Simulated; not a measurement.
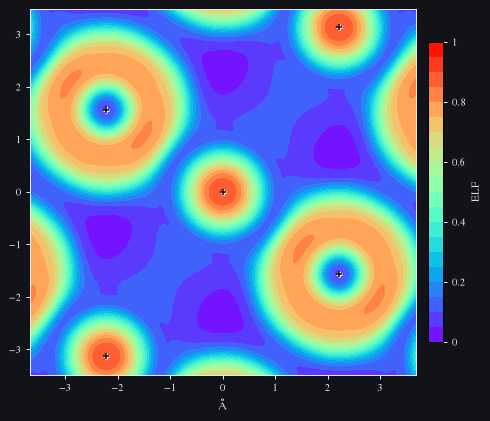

The electron localisation function on a plane through atoms (crosses mark nuclei in the plane).

Computed with an electronic-structure code, DFT, PAW plane waves, PBE+U.

Candidates:
A. MnSe, a = 6.64 Å, b = 6.64 Å, c = 6.64 Å, α = 33.56°, β = 33.56°, γ = 33.56°. Space group Fm-3m; built by placing these elements on a known structure type; computed pressure about 7 GPa in this cell; Hubbard U of 6.17 eV on Mn d only; site moments Mn: +4.5 μB and −4.5 μB in one cell of 4 atoms (antiferromagnetic in this solution, which needn't be the ground state, with some nearest magnetic neighbours parallel and some opposed); spin-polarised.
B. LaVO3, a = 3.97 Å, b = 3.97 Å, c = 3.97 Å, α = 90.00°, β = 90.00°, γ = 90.00°. Space group Pm-3m; built by placing these elements on a known structure type; computed pressure about −3 GPa in this cell; Hubbard U of 3.18 eV on V d only; site moments V: +1.5 μB in one cell of 5 atoms (parallel moments, as they must be, since the calculation's own cell holds one magnetic site); spin-polarised.

Which candidate gave the map?

Answer. Candidate A: MnSe on the (11̄0) plane of the calculation cell, which holds Mn and Se. Mn–Se (2.71 Å): the ELF is about 0.45 at the midpoint.

Cost: of two timed runs behind this (inputs of 4 to 5 atoms), the shorter needed 57 s of wall time and the longer 2.3 min, on one thread (processor not recorded). The program was a development build.
